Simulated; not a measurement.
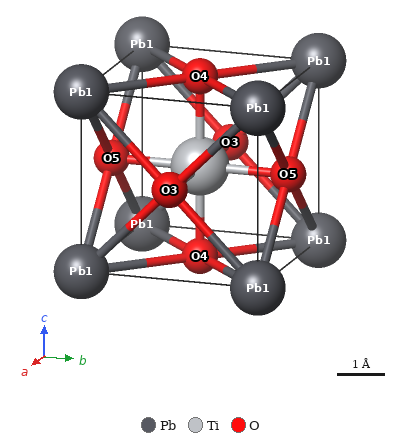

Fig. 1: The structure (ball-and-stick view of the cell of the calculation, seen slightly off an axis; atoms are numbered from 1 in the order of the input).

## TiPbO₃: a changed input and its effect

System: TiPbO₃ (Pm-3m, 5 atoms in the cell).
Method of the first run: DFT PBE, spin-orbit coupling, plane waves, PAW.

Text and figures count atoms from 1; the logs count them from 0 in places.

## The input, the first run
```yaml
crystal:
  lattice:
    - [4.0324526608, 0.0, 0.0]
    - [0.0, 4.0324526608, 0.0]
    - [0.0, 0.0, 4.0324526608]
  atoms:
    - { symbol: Pb, position: [0.0, 0.0, 0.0] }
    - { symbol: Ti, position: [0.5, 0.5, 0.5] }
    - { symbol: O, position: [0.0, 0.5, 0.5] }
    - { symbol: O, position: [0.5, 0.5, 0.0] }
    - { symbol: O, position: [0.5, 0.0, 0.5] }
basis:
  ecutwfc: 420
  ecutrho_ratio: 4
kpoints:
  mp_grid: { grid: [6, 6, 6] }
hamiltonian:
  xc: pbe
scf:
  occupations: { method: gaussian, width: 0.05 }
output:
  forces: true
  stress: true
  eigenvalues: true
  populations: true
  topological_invariants: true
magnetization:
  noncollinear: true
  spin_orbit: true
```

Command:
```bash
dft run input.yaml --threads 8 --pin off --max-ram 15360MiB --backend cpu --events-out ev --progress --plain --runs-dir out
```

Hardware: 8 threads of AMD EPYC (Zen 3), 189 GiB of memory available, shared host.

## Output, shortened to warnings, some set-up lines, iterations and results (the first run)
```
Basis set: ecut = 420 eV, 1309 PW (Γ), exchange–correlation on 54×54×54 points (8 copies of the dense FFT grid, shifted against one another)
Symmetry: 48 space group operations + 48 with time reversal
k-points: 20 of 216
Initial density: superposition of atomic densities (chi_scale 0.1, normalization cell, long waves kept (reshape's long-wave potential 0.00 eV rms))
[...]
SCF iter   1: F=—  HF=-16151.354737 eV  |F-HF|=—  |Δ(HF+E_count)|=         —  Δρ=4.88e-2  dr2=2.57e0  dr2_m=0.00e0 (ungated)  ethr=3.10e-3  |M|=0.00e0 ∫|m|=0.00e0 μB  …
SCF iter   2: F=—  HF=-16150.961997 eV  |F-HF|=—  |Δ(HF+E_count)|=   3.93e-1  Δρ=3.41e-2  dr2=1.19e0  dr2_m=0.00e0 (ungated)  ethr=3.10e-3  |M|=0.00e0 ∫|m|=0.00e0 μB  …
SCF iter   3: F=—  HF=-16150.702816 eV  |F-HF|=—  |Δ(HF+E_count)|=   2.59e-1  Δρ=1.13e-2  dr2=9.89e-2  dr2_m=0.00e0 (ungated)  ethr=2.71e-3  |M|=0.00e0 ∫|m|=0.00e0 μB  …
SCF iter   4: F=—  HF=-16150.704172 eV  |F-HF|=—  |Δ(HF+E_count)|=   1.36e-3  Δρ=1.14e-2  dr2=8.50e-2  dr2_m=0.00e0 (ungated)  ethr=2.25e-4  |M|=0.00e0 ∫|m|=0.00e0 μB  …
SCF iter   5: F=—  HF=-16150.691049 eV  |F-HF|=—  |Δ(HF+E_count)|=   1.31e-2  Δρ=1.54e-3  dr2=9.37e-4  dr2_m=0.00e0 (ungated)  ethr=1.93e-4  |M|=0.00e0 ∫|m|=0.00e0 μB  …
SCF iter   6: F=—  HF=-16150.692003 eV  |F-HF|=—  |Δ(HF+E_count)|=   9.54e-4  Δρ=4.49e-4  dr2=1.30e-4  dr2_m=0.00e0 (ungated)  ethr=2.13e-6  |M|=0.00e0 ∫|m|=0.00e0 μB  …
SCF iter   7: F=—  HF=-16150.692054 eV  |F-HF|=—  |Δ(HF+E_count)|=   5.17e-5  Δρ=8.17e-5  dr2=5.35e-6  dr2_m=0.00e0 (ungated)  ethr=2.95e-7  |M|=0.00e0 ∫|m|=0.00e0 μB  …
SCF iter   8: F=—  HF=-16150.692054 eV  |F-HF|=—  |Δ(HF+E_count)|=   1.26e-7  Δρ=2.03e-5  dr2=2.60e-7  dr2_m=0.00e0 (ungated)  ethr=1.22e-8  |M|=0.00e0 ∫|m|=0.00e0 μB  …
SCF iter   9: F=-16150.692054 eV  HF=-16150.692054 eV  |F-HF|=1.95e-9  |Δ(HF+E_count)|=   9.66e-8  Δρ=2.30e-6  dr2=2.67e-9  dr2_m=0.00e0 (ungated)  ethr=2.27e-10  |M|=0.00e0 …
SCF 1 converged in 9 iterations: F = -16150.692054 eV  dr2 = 2.67e-9
NSCF: frozen V_eff on 10 k-points
SCF converged after 9 iterations
Magnetization: |M| = 0.0000 μB,  M = (+0.0000, +0.0000, +0.0000) μB
Absolute magnetization: 0.0000 μB (∫|m|)
  site 0: m = (+0.0000, +0.0000, +0.0000) μB, |m| = 0.0000 μB  (R = 1.18 Å)
  site 1: m = (+0.0000, +0.0000, +0.0000) μB, |m| = 0.0000 μB  (R = 0.83 Å)
  site 2: m = (+0.0000, +0.0000, +0.0000) μB, |m| = 0.0000 μB  (R = 0.83 Å)
  site 3: m = (+0.0000, +0.0000, +0.0000) μB, |m| = 0.0000 μB  (R = 0.83 Å)
  site 4: m = (+0.0000, +0.0000, +0.0000) μB, |m| = 0.0000 μB  (R = 0.83 Å)
Free energy (F): -16150.692054 eV
Harris-Foulkes:  -16150.692054 eV  (|F-HF|=1.95e-9)
Internal energy: -16150.692054 eV  (E = F + TS)
E sigma→0 (E₀):  -16150.692054 eV
Fermi energy:    10.428173 eV
--- Per-component energies (eV) ---
  E_band       = -199.195713
  E_kinetic    = 1077.661781
  E_local      = -2668.521761  (includes V_loc(G=0)·N_el)
  E_nonlocal   = 496.592069
  E_hartree    = 1016.471485
  E_xc         = -540.830138
  E_vxc        = -538.185582  (∫ρ·V_xc dr)
  E_paw        = -11958.601236  (= ΣΔE_a)
  E_vpaw       = -599.691307  (= ΣTr[D̂ρ^β])
  E_aug_tail   = 0.007314  (compensation charges beyond the density's cutoff)
  E_ewald      = -3573.471569
  E_smearing   = -0.000000  (= −TS)
  E_closure    = -0.000000  (closes the sum)
  Σ components = -16150.692054   (vs F -16150.692054, Δ=0.00e0)
--- Forces (eV/Å), atoms counted from 1 ---
  atom   1  Pb     0.00000000    -0.00000000     0.00000000
  atom   2  Ti    -0.00000000    -0.00000000    -0.00000000
  atom   3  O      0.00000000    -0.00000000     0.00000000
  atom   4  O      0.00000000    -0.00000000     0.00000000
  atom   5  O      0.00000000     0.00000000     0.00000000
  max |Σ_I F_I| component: 1.53e-28 eV/Å
--- Stress (GPa, compression-positive) ---
       -7.690506       0.000000       0.000000
        0.000000      -7.690506       0.000000
        0.000000       0.000000      -7.690506
  P = ⅓ Tr σ = -7.6905 GPa (-76.905 kbar)
--- Löwdin populations: 5 sites ---
  site symbol       q [e]
     0     Pb     13.0342
     1     Ti     10.6694
     2      O      6.7130
     3      O      6.7130
     4      O      6.7130
  spilling = 0.003578 (of n_electrons = 44.000000)
--- Topological invariants of the lowest 44 bands, as many as the electrons (of this functional, at the state reached) ---
  Z2 = 0;(000), z4 = 0
  bands 44 and 45 are separated throughout the zone, as estimated from the states at the SCF's k-points
  smallest direct gap kept (no minimum is searched for): 1.6807 eV, known to 2.3e-4 eV, at k = (0.0000, 0.0000, -0.5000) in reciprocal vectors
  plane       ν
  k1 = 0      0
  k1 = 1/2    0
  k2 = 0      0
  k2 = 1/2    0
  k3 = 0      0
  k3 = 1/2    0
```

The input of the second run differs as follows (lines with − go, lines with + come):
```diff
-    - [4.0324526608, 0.0, 0.0]
-    - [0.0, 4.0324526608, 0.0]
-    - [0.0, 0.0, 4.0324526608]
+    - [3.9674017265, 0.0, 0.0]
+    - [0.0, 3.9674017265, 0.0]
+    - [0.0, 0.0, 3.9674017265]
```

What does this change do to the results?

With the same functional and potentials, the second run lies 16.0 meV per atom lower. The gap on the mesh goes from 1.66 to 1.62 eV. The pressure goes from −7.69 to −0.17 GPa. The volume per atom goes from 13.11 to 12.49 Å³. The cell is scaled evenly with the atoms at fixed fractional positions, so −ΔP/Δ ln V estimates the bulk modulus midway between the two volumes: about 150 GPa. The number of SCF iterations is the same. The plane waves at Γ go from 1309 to 1213.

## Output, shortened to warnings, some set-up lines, iterations and results (the second run)
```
Basis set: ecut = 420 eV, 1213 PW (Γ), exchange–correlation on 54×54×54 points (8 copies of the dense FFT grid, shifted against one another)
Symmetry: 48 space group operations + 48 with time reversal
k-points: 20 of 216
Initial density: superposition of atomic densities (chi_scale 0.1, normalization cell, long waves kept (reshape's long-wave potential 0.00 eV rms))
[...]
SCF iter   1: F=—  HF=-16151.502870 eV  |F-HF|=—  |Δ(HF+E_count)|=         —  Δρ=5.29e-2  dr2=2.73e0  dr2_m=0.00e0 (ungated)  ethr=3.10e-3  |M|=0.00e0 ∫|m|=0.00e0 μB  …
SCF iter   2: F=—  HF=-16151.066932 eV  |F-HF|=—  |Δ(HF+E_count)|=   4.36e-1  Δρ=3.60e-2  dr2=1.24e0  dr2_m=0.00e0 (ungated)  ethr=3.10e-3  |M|=0.00e0 ∫|m|=0.00e0 μB  …
SCF iter   3: F=—  HF=-16150.795625 eV  |F-HF|=—  |Δ(HF+E_count)|=   2.71e-1  Δρ=1.55e-2  dr2=1.72e-1  dr2_m=0.00e0 (ungated)  ethr=2.82e-3  |M|=0.00e0 ∫|m|=0.00e0 μB  …
SCF iter   4: F=—  HF=-16150.775317 eV  |F-HF|=—  |Δ(HF+E_count)|=   2.03e-2  Δρ=8.69e-3  dr2=3.63e-2  dr2_m=0.00e0 (ungated)  ethr=3.92e-4  |M|=0.00e0 ∫|m|=0.00e0 μB  …
SCF iter   5: F=—  HF=-16150.771230 eV  |F-HF|=—  |Δ(HF+E_count)|=   4.09e-3  Δρ=1.68e-3  dr2=1.23e-3  dr2_m=0.00e0 (ungated)  ethr=8.26e-5  |M|=0.00e0 ∫|m|=0.00e0 μB  …
SCF iter   6: F=—  HF=-16150.772004 eV  |F-HF|=—  |Δ(HF+E_count)|=   7.74e-4  Δρ=4.09e-4  dr2=1.00e-4  dr2_m=0.00e0 (ungated)  ethr=2.80e-6  |M|=0.00e0 ∫|m|=0.00e0 μB  …
SCF iter   7: F=—  HF=-16150.772044 eV  |F-HF|=—  |Δ(HF+E_count)|=   4.03e-5  Δρ=5.25e-5  dr2=1.50e-6  dr2_m=0.00e0 (ungated)  ethr=2.28e-7  |M|=0.00e0 ∫|m|=0.00e0 μB  …
SCF iter   8: F=—  HF=-16150.772053 eV  |F-HF|=—  |Δ(HF+E_count)|=   8.47e-6  Δρ=1.32e-5  dr2=1.02e-7  dr2_m=0.00e0 (ungated)  ethr=3.41e-9  |M|=0.00e0 ∫|m|=0.00e0 μB  …
SCF iter   9: F=-16150.772053 eV  HF=-16150.772053 eV  |F-HF|=1.11e-9  |Δ(HF+E_count)|=   4.18e-8  Δρ=2.13e-6  dr2=2.80e-9  dr2_m=0.00e0 (ungated)  ethr=2.27e-10  |M|=0.00e0 …
SCF 1 converged in 9 iterations: F = -16150.772053 eV  dr2 = 2.80e-9
NSCF: frozen V_eff on 10 k-points
SCF converged after 9 iterations
Magnetization: |M| = 0.0000 μB,  M = (+0.0000, +0.0000, +0.0000) μB
Absolute magnetization: 0.0000 μB (∫|m|)
  site 0: m = (+0.0000, +0.0000, +0.0000) μB, |m| = 0.0000 μB  (R = 1.16 Å)
  site 1: m = (+0.0000, +0.0000, +0.0000) μB, |m| = 0.0000 μB  (R = 0.82 Å)
  site 2: m = (+0.0000, +0.0000, +0.0000) μB, |m| = 0.0000 μB  (R = 0.82 Å)
  site 3: m = (+0.0000, +0.0000, +0.0000) μB, |m| = 0.0000 μB  (R = 0.82 Å)
  site 4: m = (+0.0000, +0.0000, +0.0000) μB, |m| = 0.0000 μB  (R = 0.82 Å)
Free energy (F): -16150.772053 eV
Harris-Foulkes:  -16150.772053 eV  (|F-HF|=1.11e-9)
Internal energy: -16150.772053 eV  (E = F + TS)
E sigma→0 (E₀):  -16150.772053 eV
Fermi energy:    11.275471 eV
--- Per-component energies (eV) ---
  E_band       = -167.508496
  E_kinetic    = 1082.967958
  E_local      = -2587.277999  (includes V_loc(G=0)·N_el)
  E_nonlocal   = 496.835367
  E_hartree    = 990.350251
  E_xc         = -542.390656
  E_vxc        = -540.315051  (∫ρ·V_xc dr)
  E_paw        = -11959.200991  (= ΣΔE_a)
  E_vpaw       = -600.424570  (= ΣTr[D̂ρ^β])
  E_aug_tail   = 0.007501  (compensation charges beyond the density's cutoff)
  E_ewald      = -3632.063484
  E_smearing   = -0.000000  (= −TS)
  E_closure    = -0.000000  (closes the sum)
  Σ components = -16150.772053   (vs F -16150.772053, Δ=0.00e0)
--- Forces (eV/Å), atoms counted from 1 ---
  atom   1  Pb     0.00000000     0.00000000     0.00000000
  atom   2  Ti    -0.00000000     0.00000000     0.00000000
  atom   3  O     -0.00000000    -0.00000000    -0.00000000
  atom   4  O      0.00000000     0.00000000     0.00000000
  atom   5  O      0.00000000     0.00000000     0.00000000
  max |Σ_I F_I| component: 6.11e-29 eV/Å
--- Stress (GPa, compression-positive) ---
       -0.167349       0.000000       0.000000
        0.000000      -0.167349       0.000000
        0.000000       0.000000      -0.167349
  P = ⅓ Tr σ = -0.1673 GPa (-1.673 kbar)
--- Löwdin populations: 5 sites ---
  site symbol       q [e]
     0     Pb     13.0390
     1     Ti     10.6859
     2      O      6.7058
     3      O      6.7058
     4      O      6.7058
  spilling = 0.003584 (of n_electrons = 44.000000)
--- Topological invariants of the lowest 44 bands, as many as the electrons (of this functional, at the state reached) ---
  Z2 = 0;(000), z4 = 0
  bands 44 and 45 are separated throughout the zone, as estimated from the states at the SCF's k-points
  smallest direct gap kept (no minimum is searched for): 1.6361 eV, known to 2.4e-4 eV, at k = (0.0000, 0.0000, -0.5000) in reciprocal vectors
  plane       ν
  k1 = 0      0
  k1 = 1/2    0
  k2 = 0      0
  k2 = 1/2    0
  k3 = 0      0
  k3 = 1/2    0
```

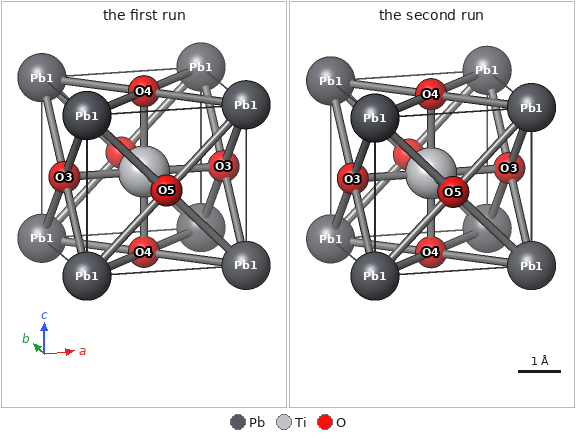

Fig. 2: The two input geometries at one scale (ball-and-stick view of the cell of the calculation, seen slightly off an axis). The atoms keep their places relative to the cell (all moves are under 0.005 Å). Cell: a = b = c 4.032 → 3.967 Å (−1.6 %). Volume −4.8 %. Among the contacts that change: O–Pb 2.851 → 2.805 Å, O–Ti 2.016 → 1.984 Å.

## The two runs side by side

```csv
quantity,the first run,the second run
outcome,converged,converged
free energy per atom (eV),−3230.1384,−3230.1544
gap on the mesh (eV),1.66,1.62
net moment of the cell (μB),0.00,0.00
absolute moment of the cell (μB),0.00,0.00
pressure (GPa),−7.69,−0.17
volume per atom (Å³),13.11,12.49
largest force (eV/Å),0.000,0.000
SCF iterations,9,9
irreducible k-points,20,20
plane waves at Γ,1309,1213
wall time (shared host),29 s,28 s
```

For the first run: The cell is under a tension of 7.7 GPa at this level, so it is not at its equilibrium volume.
